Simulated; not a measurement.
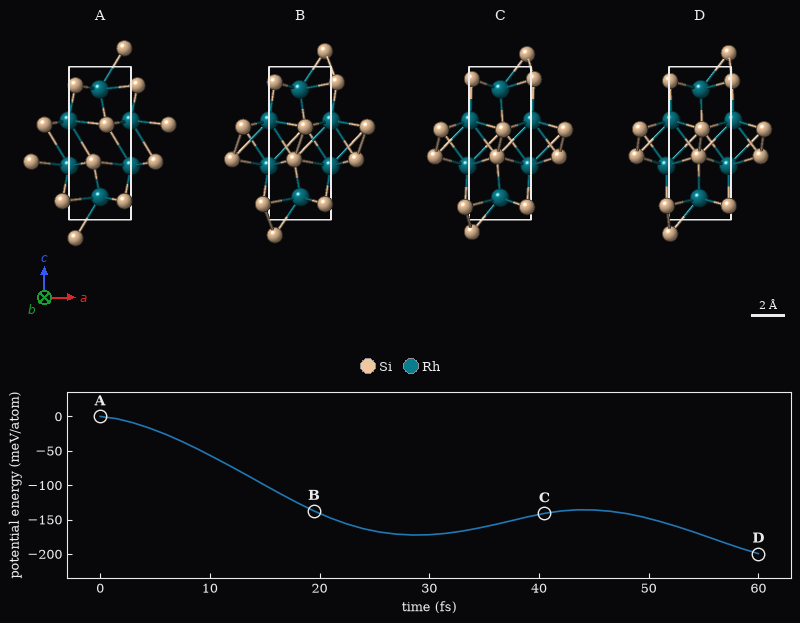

Molecular dynamics of an 8-atom cell of SiRh, 60 fs long. Frames (A at 0 fs, B at 19.5 fs, C at 40 fs, D at 60 fs) and the history of the run. Style: ball-and-stick. Shown: the simulation cell, along the b axis. Bonds to atoms that aren't drawn are left out.

Method: DFT, PAW plane waves, PBE. Run with plane-wave cutoff 420 eV; k-point mesh 4 × 4 × 2; cold smearing 0.15 eV; Langevin thermostat (NVT); set temperature 300 K; time step 1.5 fs.

Input
```yaml
crystal:
  lattice:
    - [3.841995, 0.0, 0.0]
    - [0.0, 3.350781, 0.0]
    - [0.0, 0.0, 9.46464]
  atoms:
    - { symbol: Si, position: [0.106, 0.25, 0.879] }
    - { symbol: Si, position: [0.394, 0.25, 0.379] }
    - { symbol: Si, position: [0.606, 0.75, 0.621] }
    - { symbol: Si, position: [0.894, 0.75, 0.121] }
    - { symbol: Rh, position: [0.503, 0.25, 0.148] }
    - { symbol: Rh, position: [0.997, 0.25, 0.648] }
    - { symbol: Rh, position: [0.003, 0.75, 0.352] }
    - { symbol: Rh, position: [0.497, 0.75, 0.852] }
kpoints:
  mp_grid: { grid: [4, 4, 2] }
magnetization:
  spin_polarized: false
scf:
  occupations: { method: cold, width: 0.15 }
hamiltonian:
  pseudopotentials: { kind: paw }
  xc: pbe
basis:
  ecutwfc: 420
md:
  timestep: 1.5
  n_steps: 40
  ensemble: nvt_langevin
  temperature: 300.0
  initial_velocities: maxwell_boltzmann
  seed: 957468
```

Command:
```bash
dft run input.yaml --threads 2 --pin off --max-ram 2560MiB --backend cpu --events-out ev --progress --plain --runs-dir out
```

What do the frames and curves show?

Root-mean-square distances from the starting positions over the second half, with the common drift of all atoms taken out: Si 0.41 Å, Rh 0.10 Å. The run lasts only 60 fs, too short to tell vibration from diffusion. Over the second half the temperature averages 715 K (spread ±147 K). That is above the set 300 K, because the structure releases potential energy faster than the thermostat removes it. The potential energy in the second half lies on average 159 meV per atom below the first frame.

Limits of the set-up: the k-point mesh may be coarse for a cell with partly filled bands.

The run behind this (8 atoms in its input) took 2.1 min of wall time on 2 threads of Arm Neoverse V2, with a peak memory of 0.45 GiB. The host was shared, so the time is rough. The program was a development build.
